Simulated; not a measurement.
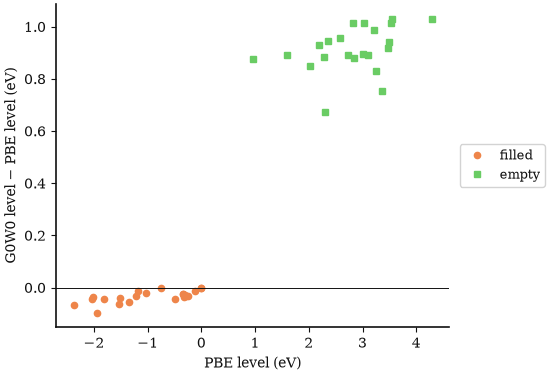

Change of each level from PBE to G0W0 against its PBE energy, both sets counted from their own valence top.

System: Zn₂TeS (ordered alloy on zincblende lattice), space group P-4m2, 4 atoms in the cell, relaxed with r2SCAN; a = 4.082 Å, c = 5.724 Å (tetragonal axes). Starting point: PBE, built-in PAW set, no spin polarisation, no spin-orbit coupling, 4×4×4 k mesh, 420 eV cutoff, fixed occupations. Many-body step: G0W0 with empty bands 284, screening cutoff 120 eV and frequency treatment contour deformation.

What does G0W0 do to the gap?

Over the k points that were corrected, the smallest gap goes from 0.96 eV in PBE (direct at Γ) to 1.84 eV in G0W0 (direct at Γ), a change of +0.88 eV (+91 %).

Is the valence band stretched or squeezed?

Down to 2.4 eV under the top, the filled levels keep their spacing within a few percent.

Is the correction a rigid shift of the empty levels?

Counted from the valence top, the lowest empty level moves by +0.88 eV at Γ, +0.89 eV at R and +1.01 eV at X; over the 11 points that were corrected the shifts run from +0.67 to +1.01 eV: a spread of 0.34 eV on a mean of 0.89 eV, so one scissor shift doesn't describe this level. Only two empty levels a point were corrected, so a higher one could drop under them. The top filled level also moves against the valence top, by −0.10 eV at M.

```
k point  PBE direct gap (eV)  G0W0 direct gap (eV)
      Γ                 0.96                  1.84
      R                 1.84                  2.77
      X                 3.37                  4.42
```

The filled d shell of Zn makes such GW gaps lie low. The GW screening of so narrow a gap isn't settled on this k mesh. Spin-orbit coupling is left out, which matters for Te. The k mesh is thin for GW. The cell was built by a generator and needn't be a form met in nature. Bands, cutoffs and mesh are finite, so these values aren't at the basis limit.

Timing: the run behind this (4 atoms in its input) took 2.4 min on 2 threads (processor not recorded). Launch command: `dft run input.yaml --threads 2 --pin off --max-ram 2211MiB --backend cpu --events-out ev --progress --plain --runs-dir out`. The program was a development build.
